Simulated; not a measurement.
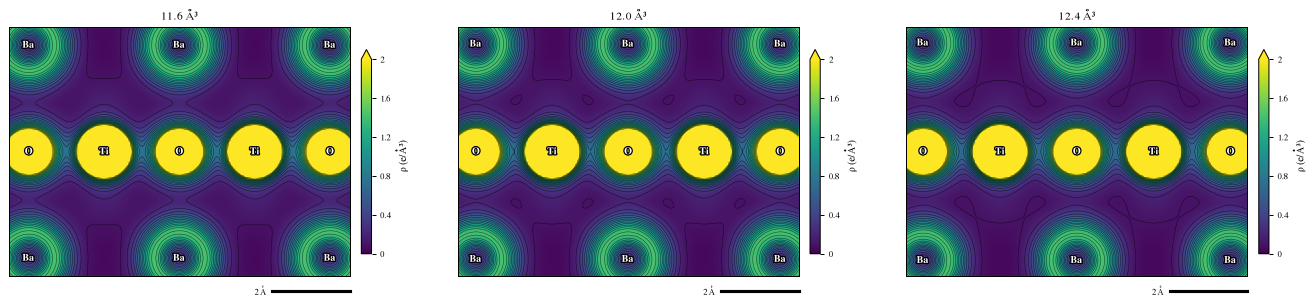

BaTiO3. The valence pseudo-density of cells scaled evenly to different volumes (given per atom above each panel), on the (101) plane of each (indices in the axes of the cell below), at one length scale and on one colour scale.

Started from the cubic perovskite prototype, which need not be the ambient phase; computed without spin polarisation.

The calculation used an electronic-structure code, DFT, PBE, plane waves, PAW.

The largest cell:

```yaml
crystal:
  lattice:
    - [4.03404, 0.00000, 0.00000]
    - [0.00000, 4.03404, 0.00000]
    - [0.00000, 0.00000, 4.03404]
  atoms:
    - { symbol: Ba, position: [0.00000, 0.00000, 0.00000] }
    - { symbol: Ti, position: [0.50000, 0.50000, 0.50000] }
    - { symbol: O, position: [0.50000, 0.50000, 0.00000] }
    - { symbol: O, position: [0.50000, 0.00000, 0.50000] }
    - { symbol: O, position: [0.00000, 0.50000, 0.50000] }
```

| volume (Å³/atom) | Ti–O contact in the plane (Å) | ρ at its midpoint (e/Å³) | pressure (GPa) | gap on the mesh (eV) | 
| --- | --- | --- | --- | --- |
| 11.63 | 1.937 | 0.735 | 23.0 | 2.00 | 
| 11.99 | 1.957 | 0.701 | 15.5 | 1.95 | 
| 12.36 | 1.977 | 0.668 | 8.9 | 1.89 | 
| 12.74 | 1.997 | ? | ? | ? | 
| 13.13 | 2.017 | 0.606 | −1.8 | 1.76 | 

### What values belong in the row with question marks?

Over the known rows ln ρ falls by 2.41 per Å of Ti–O distance (a least-squares line), which gives 0.636 e/Å³ at 1.997 Å; the calculation gives 0.638 e/Å³. For the pressure, a straight line in volume between the neighbouring rows gives 3.6 GPa; the calculation gives 3.2, lower because pressure rises ever faster on compression. For the gap on the mesh, a straight line in volume between the neighbouring rows gives 1.83 eV; the calculation gives 1.82.

Timing: 5 timed runs behind this (PBE single point; inputs of 5 atoms) took 1.1 to 1.3 s of wall time each (median 1.2 s), on 2 threads of AMD EPYC 7R13 (Zen 3). Launch command: `dft run input.yaml --threads 2 --pin off --max-ram 29491MiB --backend cpu --events-out ev --progress --plain --runs-dir out`. The hosts were shared with other jobs. The program was a development build.
